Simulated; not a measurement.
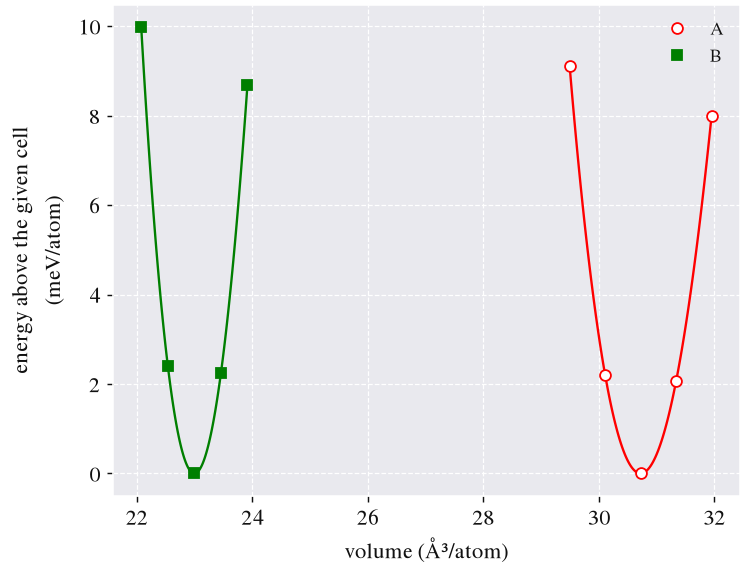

The figure compares two calculations of the energy against volume, each curve from its own zero. The first is for LuAs, space group F-43m (No. 216) (cell built by us, not taken from a database).

The cell holds 2 atoms.

How it was computed, with an electronic-structure code: plane-wave density functional theory, PAW datasets, Gaussian smearing 0.05 eV: equation of state, the given cell scaled in volume with shape and atoms relaxed at each volume; third-order Birch-Murnaghan fit. Level: PBEsol, no spin polarisation.

```
     setting     value
     PAW set    soft_2
 wave cutoff    420 eV
      k mesh     8×8×8
symmetry use  detected
```

In the second, Lu is replaced by Ti on all its sites, which gives TiAs in the same structure. The second calculation uses k mesh 10×10×10.

Which of A and B is the second calculation, and what did the change do?

B. The equilibrium volume falls from 30.72 to 23.00 Å³/atom (−25 %) and the bulk modulus rises from 55.6 to 81.0 GPa (+46 %).

V0 and the bulk modulus come from third-order Birch–Murnaghan fits.

Run times: 10 of the runs behind this (PBEsol single point; inputs of 2 atoms) took 1.6 to 12 s of wall time each (median 2.3 s), on 4 threads (processor not recorded). The program was a development build.
